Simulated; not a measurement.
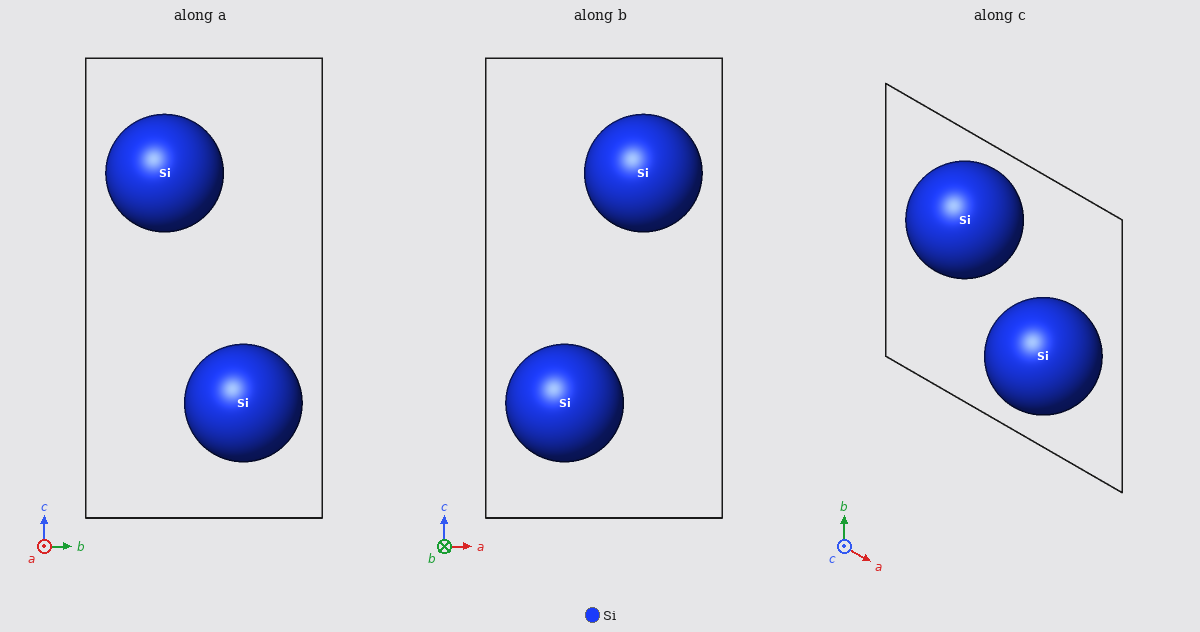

Spheres-only drawing of the structure, looking along the a axis, along the b axis and along the c axis. The outline marks the conventional unit cell.

Lattice parameters: a = 2.6648 Å, b = 2.6648 Å, c = 4.4920 Å, α = 90.000°, β = 90.000°, γ = 120.000°.

> Turn the picture into a CIF with its space group and independent sites.

```cif
data_structure
_symmetry_space_group_name_H-M 'P 63/m m c'
_symmetry_Int_Tables_number 194
_cell_length_a 2.6648
_cell_length_b 2.6648
_cell_length_c 4.4920
_cell_angle_alpha 90.000
_cell_angle_beta 90.000
_cell_angle_gamma 120.000
_cell_volume 27.63
loop_
_atom_site_label
_atom_site_type_symbol
_atom_site_symmetry_multiplicity
_atom_site_Wyckoff_symbol
_atom_site_fract_x
_atom_site_fract_y
_atom_site_fract_z
_atom_site_occupancy
Si1 Si 2 c 0.3333 0.6667 0.2500 1
```

Provenance: a structure type filled with this element by a generator (whether the element takes this form wasn't checked). Earlier steps of the study may have refined or changed the cell and positions. A calculation with the program used it as input.

Run time: the PBE equation of state behind this (2 atoms in its input) needed 6.8 s of wall time on one thread (processor not recorded). The program was a development build.
